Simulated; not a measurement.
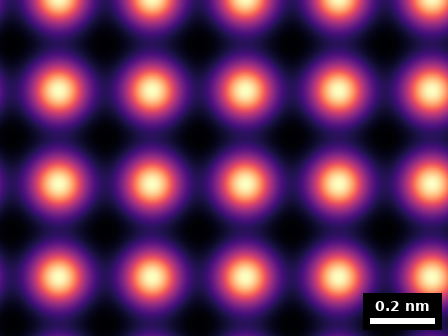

Integrated-DPC-like image of ThS (Fm-3m, No. 225) along [001]. Simulated as the projected potential of neutral atoms (B = 0.3 Å²) blurred by a 1.30 Å probe, the thin-sample limit of integrated differential phase contrast. Model: the input geometry of a calculation.

What can be read from this image?

Answer. The columns repeat on a square net with a repeat of 2.91 Å (plane group p4mm). All columns are alike (Th + S). The shortest distance between visible columns is 2.91 Å in projection. Along the beam the structure repeats every 5.83 Å (by the cell; the image doesn't show it).

The PBE single point behind this (2 atoms in its input) took 2.1 s of wall time on 2 threads (processor not recorded). The program was a development build.
